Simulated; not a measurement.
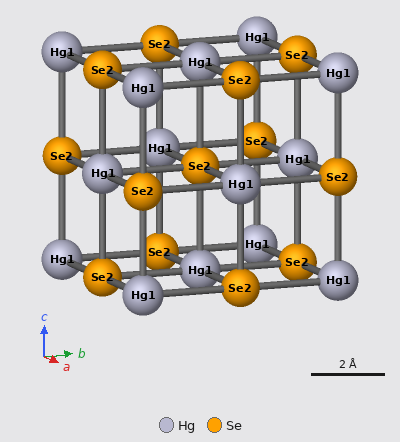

*The input geometry (ball-and-stick view of the cell 4 times as large as that of the calculation, set on its symmetry axes, seen slightly off an axis; atoms are numbered from 1 in the order of the input).*

Near neighbours in the crystal (not all of them lie inside the picture): Hg has 6 Se at 2.90 Å; Se has 6 Hg at 2.90 Å.

## Run report: HgSe, geometry relaxation

HgSe (Fm-3m, 2 atoms in the cell), computed with DFT, PBE, all-electron LAPW, no spin polarisation.

Figures and captions count atoms from 1; the log counts them from 0 in places.

### Input
```yaml
crystal:
  lattice:
    - [0.0, 2.8973845308, 2.8973845308]
    - [2.8973845308, 0.0, 2.8973845308]
    - [2.8973845308, 2.8973845308, 0.0]
  atoms:
    - { symbol: Hg, position: [0.0, 0.0, 0.0] }
    - { symbol: Se, position: [0.5, 0.5, 0.5] }
kpoints:
  mp_grid: { grid: [12, 12, 12] }
scf:
  occupations: { method: fermi_dirac, width: 0.05 }
hamiltonian:
  xc: pbe
  pseudopotentials: { kind: all_electron, lapw: { basis_error: 0.0005 } }
output:
  forces: true
  stress: true
  eigenvalues: true
relax:
  f_tol: 0.02
  max_steps: 12
  cell: {}
  max_displacement: 0.5
```

Command:
```bash
dft run input.yaml --threads 1 --pin off --max-ram 2048MiB --backend cpu --events-out ev --progress --plain --runs-dir out
```

### Output
```
The last accepted step is kept in [file] (removed where the run ends without a failure and the disk answers)
LAPW: plane waves up to 8.171 Å⁻¹, error target 5.0e-4 eV per atom; small_component_spin mean_spin; Se in spheres of 1.337 Å, 24 of its electrons in bands, Dirac shells []; Hg in spheres of 1.473 Å, 44 of its electrons in bands, Dirac shells [] (how accurate: hamiltonian.pseudopotentials.lapw.basis_error, Limitations)
Engine: dft, aarch64-unknown-linux-gnu
Pseudopotentials: kind: all_electron
Pseudopotential: Hg, LAPW, valence charge 44, lapw/all_electron/scalar/gaussian/Hg, Koelling and Harmon's equation, gaussian nucleus
Pseudopotential: Se, LAPW, valence charge 24, lapw/all_electron/scalar/gaussian/Se, Koelling and Harmon's equation, gaussian nucleus
Functional definition: PBE
  parameter kappa = 0.804
  parameter beta = 0.06672455060314922
  exchange = pbe_x(kappa = kappa, mu = beta*pi^2/3)
  correlation = pbe_c(beta = beta)
Crystal: 2 atoms, lattice volume = 48.646 Å³
Basis set: ecut = 254.3685795776515 eV, 459 PW (Γ), exchange–correlation at level 2
Bands: 41, of which v1, the nominal top of the filled ones, is band 34 counted from 1 (33 counted from 0)
Symmetry: 48 space group operations
Space group: Fm-3m (ITA 225), of the structure as read, at distance tolerance 3.7e-5 Å
k-points: 72 of 1728
Non-local potential: Hg, projectors of the file, none
Non-local potential: Se, projectors of the file, none
Initial density: superposition of atomic densities (chi_scale 0.1, normalization cell, long waves kept (reshape's long-wave potential 0.00 eV rms))
Initial wavefunctions: plane waves of lowest kinetic energy (no species holds an atomic orbital)
Functional: x = pbe(κ = 0.804, μ = 0.2195149727645171), c = pbe(β = 0.06672455060314922)
iter 1 solved again at ethr=1.05e-3 eV; its pass at ethr=1.00e-1 eV (dr2=7.11e-1 eV) is discarded
SCF iter   1: F=—  HF=-599955.949419 eV  |F-HF|=—  |Δ(HF+E_count)|=         —  Δρ=2.60e-2  dr2=7.11e-1  ethr=1.05e-3  ⟨swp⟩=2.0  Hψ=17646  notcnv=0
preconditioner: auto → none  [metal: Δε(μ)=0.030 eV  Ē_g=13.409 eV  σ=0.050 eV  W_gap=0.15  n_scr=14 (ndim 8)  ℏωp=22.6 eV  f_vac=0.194  D(μ)=0.83/eV (n_scr^D=0)  sad-step TF]
SCF iter   2: F=—  HF=-599955.675370 eV  |F-HF|=—  |Δ(HF+E_count)|=   2.74e-1  Δρ=1.31e-2  dr2=1.88e-1  ethr=1.05e-3  ⟨swp⟩=2.0  Hψ=8713  notcnv=0
iter 3 solved again at ethr=6.44e-6 eV; its pass at ethr=2.76e-4 eV (dr2=4.38e-3 eV) is discarded
SCF iter   3: F=—  HF=-599955.634618 eV  |F-HF|=—  |Δ(HF+E_count)|=   4.08e-2  Δρ=3.22e-3  dr2=4.38e-3  ethr=6.44e-6  ⟨swp⟩=2.0  Hψ=15132  notcnv=0
SCF iter   4: F=—  HF=-599955.638497 eV  |F-HF|=—  |Δ(HF+E_count)|=   3.88e-3  Δρ=1.04e-3  dr2=3.49e-4  ethr=6.44e-6  ⟨swp⟩=2.0  Hψ=8584  notcnv=0
SCF iter   5: F=—  HF=-599955.636369 eV  |F-HF|=—  |Δ(HF+E_count)|=   2.13e-3  Δρ=4.02e-4  dr2=7.50e-5  ethr=5.13e-7  ⟨swp⟩=3.0  Hψ=8910  notcnv=0
SCF iter   6: F=—  HF=-599955.636395 eV  |F-HF|=—  |Δ(HF+E_count)|=   2.63e-5  Δρ=1.37e-4  dr2=1.18e-5  ethr=1.10e-7  ⟨swp⟩=2.0  Hψ=8584  notcnv=0  defer=1
SCF iter   7: F=—  HF=-599955.636396 eV  |F-HF|=—  |Δ(HF+E_count)|=   6.88e-7  Δρ=2.16e-5  dr2=1.34e-7  ethr=1.73e-8  ⟨swp⟩=2.0  Hψ=8583  notcnv=0
SCF iter   8: F=-599955.636396 eV  HF=-599955.636396 eV  |F-HF|=4.19e-9  |Δ(HF+E_count)|=   1.47e-7  Δρ=4.77e-6  dr2=1.08e-8  ethr=1.97e-10  ⟨swp⟩=3.0  Hψ=8865  notcnv=0
SCF 1 converged in 8 iterations: F = -599955.636396 eV  dr2 = 1.08e-8
relax step   1: F+E_penalty+E_count = -599955.63639622 eV  Δ(F+E_penalty+E_count) = +0.000e0 eV  max|allowed force component| = 3.780e-31 eV/Å  Δτ_max = 0.0000 Å  P = -0.017 GPa  Ω = 48.646 Å³  (8 SCF iters, accepted)
Initial density: handed on by an earlier stage of this run
Initial wavefunctions: those handed on with the density
iter 1 solved again at ethr=1.70e-11 eV; its pass at ethr=1.00e-1 eV (dr2=1.16e-8 eV) is discarded
SCF iter   1: F=—  HF=-599955.636396 eV  |F-HF|=—  |Δ(HF+E_count)|=         —  Δρ=4.78e-6  dr2=1.16e-8  ethr=1.70e-11  ⟨swp⟩=5.6  Hψ=14664  notcnv=0
preconditioner: auto → none  [metal: Δε(μ)=0.031 eV  Ē_g=13.840 eV  σ=0.050 eV  W_gap=0.15  n_scr=14 (ndim 8)  ℏωp=22.6 eV  f_vac=0.180  D(μ)=0.84/eV (n_scr^D=0)]
SCF iter   2: F=-599955.636396 eV  HF=-599955.636396 eV  |F-HF|=3.03e-9  |Δ(HF+E_count)|=   6.57e-8  Δρ=2.34e-6  dr2=2.85e-9  ethr=1.70e-11  ⟨swp⟩=3.0  Hψ=8763  notcnv=0
SCF 2 converged in 2 iterations: F = -599955.636396 eV  dr2 = 2.85e-9
relax step   2: F+E_penalty+E_count = -599955.63639622 eV  Δ(F+E_penalty+E_count) = -8.615e-9 eV  max|allowed force component| = 2.958e-31 eV/Å  Δτ_max = 0.0000 Å  P = -0.017 GPa  Ω = 48.646 Å³  stress off target by 1.75e-2 GPa  SCF on the basis re-selected at this cell (its energy is not comparable with the rows above)  (2 SCF iters)
```

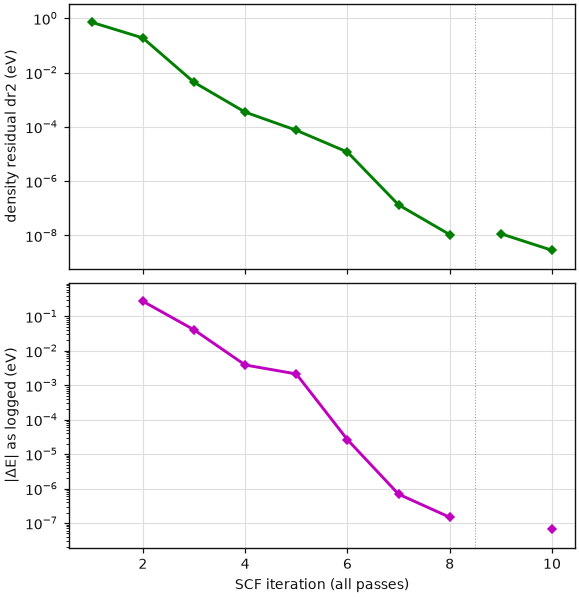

*Convergence of the self-consistent field: density residual dr2 and size of the energy change against the SCF iteration. The dotted lines part the SCF passes of the relaxation: geometry steps, rejected trials and re-solves on a re-selected basis.*

The passes take 8 and 2 iterations.

```
basis re-selected at this cell: Δ(F+E_penalty+E_count) = -8.615e-9 eV, ΔP = -0.000 GPa vs the last step (what re-selecting the basis moved, after the strain that the cell walked since its last selection, with what the two solves' SCF thresholds leave and, on support functions, any second-order correction that the steps lacked; it is no measure of the basis error at this ecutwfc). This SCF's stress stands 1.75e-2 GPa from its target on what of the cell is left free (relax.cell.stress_tol is 5.00e-2 GPa) and its largest allowed force component is 2.96e-31 eV/Å (relax.f_tol is 2.00e-2 eV/Å): within both
SCF converged after 2 iterations
Free energy (F): -599955.636396 eV
Harris-Foulkes:  -599955.636396 eV  (|F-HF|=3.03e-9)
Internal energy: -599955.629140 eV  (E = F + TS)
E sigma→0 (E₀):  -599955.632768 eV
Entropy (-TS):   -0.007256 eV (-3.628 meV/atom)
Fermi energy:    12.653279 eV
--- Per-component energies (eV) ---
  E_band       = -6355.785496
  E_kinetic    = 678421.002676
  E_xc         = -12530.905483
  E_electrostatic = -1265845.726333  (all electrons and nuclei)
  E_smearing   = -0.007256  (= −TS)
  E_closure    = 0.000000  (closes the sum)
  E_atoms      = -599951.844418  (free atoms, spherical and without spin; not in F)
  Σ components = -599955.636396   (vs F -599955.636396, Δ=0.00e0)
  Basis errors (estimates in eV, not in F): energy 1.8e-4 per atom: plane waves 1.7e-4 (9.6e-5 summed), levels above the bands 5.0e-89, relativity 5.3e-8, radial functions 4.6e-6, core shells 2.8e-9; eigenvalues (radial functions only) 1.4e-6; not estimated: angular momenta, meshes, grids; target (lapw.basis_error) 5.0e-4; muffin-tin radii Se 1.337 Å, Hg 1.473 Å
--- Forces (eV/Å), atoms counted from 1 ---
  atom   1  Hg     0.00000000     0.00000000     0.00000000
  atom   2  Se     0.00000000    -0.00000000    -0.00000000
  max |Σ_I F_I| component: 2.30e-30 eV/Å
--- Stress (GPa, compression-positive) ---
       -0.017477      -0.000000       0.000000
       -0.000000      -0.017477      -0.000000
        0.000000      -0.000000      -0.017477
  P = ⅓ Tr σ = -0.0175 GPa (-0.175 kbar)
--- Band table (eV; the first three rows and the last of 72) ---
  k-point 0: bands = ["-331.8808", "-331.8808", "-331.8808", "-331.8790", "-331.8790", "-195.0293", "-134.4955", "-134.4955", "-134.4955", "-101.6256", "-79.5791", "-79.5778", "-79.5778", "-79.5778", "-79.5768", "-79.5768", "-79.5768", "-50.0835", "-50.0835", "-50.0835", "-34.7037", "-34.7037", "-34.7030", "-34.7030", "-34.7030", "-0.6316", "6.3398", "6.3398", "6.3599", "6.3599", "6.3599", "11.2925", "11.6763", "11.6763", "11.6763", "21.8673", "21.8673", "21.8673", "22.3200", "22.3200", "22.3200"]
  k-point 1: bands = ["-331.8808", "-331.8808", "-331.8808", "-331.8790", "-331.8790", "-195.0293", "-134.4955", "-134.4955", "-134.4955", "-101.6256", "-79.5791", "-79.5778", "-79.5778", "-79.5778", "-79.5768", "-79.5768", "-79.5768", "-50.0836", "-50.0835", "-50.0835", "-34.7037", "-34.7037", "-34.7030", "-34.7030", "-34.7030", "-0.5800", "6.3067", "6.3067", "6.3484", "6.3739", "6.3739", "10.3609", "11.7479", "11.7479", "12.6291", "20.7096", "21.3905", "21.3905", "22.2437", "22.3563", "22.3563"]
  k-point 2: bands = ["-331.8808", "-331.8808", "-331.8808", "-331.8790", "-331.8790", "-195.0293", "-134.4955", "-134.4955", "-134.4955", "-101.6256", "-79.5791", "-79.5778", "-79.5778", "-79.5778", "-79.5768", "-79.5768", "-79.5768", "-50.0837", "-50.0836", "-50.0836", "-34.7037", "-34.7037", "-34.7030", "-34.7029", "-34.7029", "-0.4324", "6.2149", "6.2149", "6.3042", "6.4172", "6.4172", "9.3564", "11.9453", "11.9453", "13.6914", "19.3930", "20.3932", "20.3932", "22.0441", "22.6560", "22.6560"]
  k-point 71: bands = ["-331.8808", "-331.8808", "-331.8808", "-331.8790", "-331.8790", "-195.0293", "-134.4955", "-134.4955", "-134.4955", "-101.6255", "-79.5791", "-79.5778", "-79.5778", "-79.5778", "-79.5768", "-79.5768", "-79.5768", "-50.0841", "-50.0841", "-50.0839", "-34.7037", "-34.7036", "-34.7029", "-34.7029", "-34.7027", "0.3060", "6.0431", "6.3264", "6.3264", "6.6916", "6.9828", "8.8763", "9.4927", "9.4927", "14.6708", "18.3425", "19.9905", "19.9905", "24.5384", "24.5384", "27.2025"]
--- Relaxed structure (1 steps of the walk, 1 accepted, 1 SCFs on fresh bases) ---
  F+E_penalty+E_count = -599955.63639622 eV   max|allowed force component| = 2.958e-31 eV/Å   (the final SCF, on the basis selected at the relaxed cell)
  cell:  # Å, volume = 48.6461 Å³
    - [0.0, 2.8973845308, 2.8973845308]
    - [2.8973845308, 0.0, 2.8973845308]
    - [2.8973845308, 2.8973845308, 0.0]
  atoms:
    - { symbol: Hg, position: [0.0, 0.0, 0.0] }
    - { symbol: Se, position: [0.5, 0.5, 0.5] }
```

### Trajectory as extended XYZ (Å, eV, eV/Å), 2 frames, from step=1 to step=2
```
2
Lattice="0.0000 2.8974 2.8974 2.8974 0.0000 2.8974 2.8974 2.8974 0.0000" Properties=species:S:1:pos:R:3:forces:R:3 step=1 energy=-599955.63640 pressure_GPa=-0.02
Hg    0.0000    0.0000    0.0000    0.0000   0.0000   0.0000
Se    2.8974    2.8974    2.8974    0.0000   0.0000   0.0000
2
Lattice="0.0000 2.8974 2.8974 2.8974 0.0000 2.8974 2.8974 2.8974 0.0000" Properties=species:S:1:pos:R:3:forces:R:3 step=2 energy=-599955.63640 pressure_GPa=-0.02
Hg    0.0000    0.0000    0.0000    0.0000   0.0000   0.0000
Se    2.8974    2.8974    2.8974    0.0000   0.0000   0.0000
```

### Summary

```tsv
quantity	value
outcome	converged
space group (tolerance 0.01 Å)	Fm-3m (225)
electrons in bands (core shells apart)	68
free energy	−599955.6364 eV
Fermi energy	12.653 eV
pressure	−0.02 GPa
final volume	48.65 Å³
largest force (length of the vector) at the end	under 0.001 eV/Å
final cell	a = 4.098 Å, b = 4.098 Å, c = 4.098 Å, α = 60.00°, β = 60.00°, γ = 60.00°
hardware	1 thread of Arm Neoverse V1, 24 GiB of memory available, shared host
wall time	43 s
peak memory	0.5 GiB
```

### Remarks

Settings chosen away from the usual ones: relax.f_tol = 0.02, relax.max_displacement = 0.5. Spin–orbit coupling is left out, which matters for Hg.
